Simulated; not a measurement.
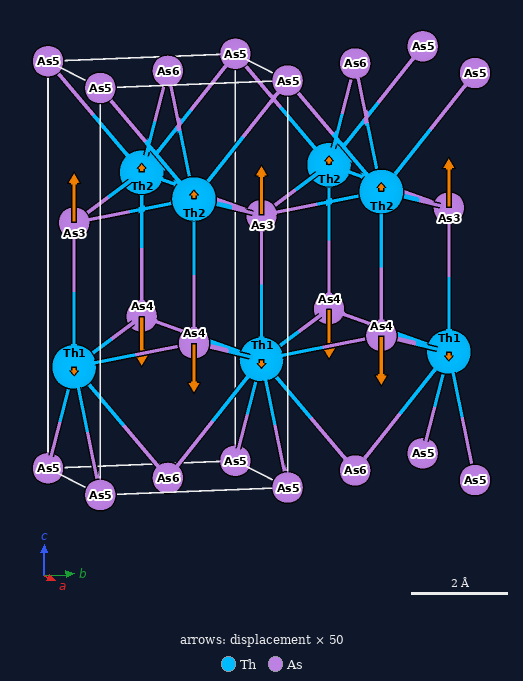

A relaxation of a crystal of ThAs$_{2}$ (a generated structure, set up in P4/nmm). The starting structure is drawn; orange arrows show the displacements (the part carried along by the change of the cell is left out), 50 times their true length.

A ball-and-stick model of the cell of the calculation, repeated 1 × 2 × 1 with one cell outlined, seen slightly off an axis.

Computed with DFT PBE, scalar-relativistic, plane waves, PAW.

Input
```yaml
crystal:
  lattice:
    - [4.0945002213, 0.0, 0.0]
    - [0.0, 4.0945002213, 0.0]
    - [0.0, 0.0, 8.6568653458]
  atoms:
    - { symbol: Th, position: [0.5, 0.0, 0.2819762073] }
    - { symbol: Th, position: [0.0, 0.5, 0.7180237927] }
    - { symbol: As, position: [0.5, 0.0, 0.6363090666] }
    - { symbol: As, position: [0.0, 0.5, 0.3636909334] }
    - { symbol: As, position: [0.0, 0.0, 0.0] }
    - { symbol: As, position: [0.5, 0.5, 0.0] }
basis:
  ecutwfc: 420
kpoints:
  mp_grid: { grid: [10, 10, 4] }
hamiltonian:
  xc: pbe
scf:
  occupations: { method: gaussian, width: 0.1 }
output:
  forces: true
  stress: true
  eigenvalues: true
relax:
  adjacent_minimum: "off"
  f_tol: 0.005
  max_steps: 40
  cell: { stress_tol: 0.05, fix: [volume] }
checkpoint:
  read: start.run
  write: ck
  compress: false
  write_wavefunctions: false
  write_every: 100000
```

Command:
```bash
dft run input.yaml --threads 2 --pin off --max-ram 5632MiB --backend cpu --events-out ev --progress --plain --runs-dir out
```

Question: Atoms of which element are displaced furthest, and by how much?

Answer: Arsenic: up to 0.022 Å, against 0.004 Å for thorium.

Question: What happened in the run?

Answer: The largest moves relative to the cell, 0.022 Å, are those of As3 and As4. As4 goes along −c. Largest moves by element: As 0.022 Å, Th 0.004 Å. The drawn cell changes at constant volume: a = b 4.095 → 4.117 Å (+0.6 %), c 8.657 → 8.561 Å (−1.1 %). Near-neighbour distances that change, for instance: Th1–As5 3.186 → 3.169 Å, Th1–As4 2.980 → 2.990 Å, Th1–As3 3.067 → 3.059 Å. The space group stays P4/nmm (No. 129). After 3 accepted moves (4 points after the start) the energy has fallen by 1.4 meV per atom. The largest force component goes from 0.1 to 0.00064 eV/Å. The pressure goes from 0.34 to 0.13 GPa. At 1 point the geometry stayed and the basis and grid were re-selected for the new cell (energy shift of less than 0.05 meV per atom at most each time).

Run time: the PBE fixed-volume relaxation behind this (6 atoms in its input) needed 86 s (wall time) on 2 threads of Arm Neoverse V1, with a peak memory of 0.67 GiB. The host was shared, and the program was a development build.
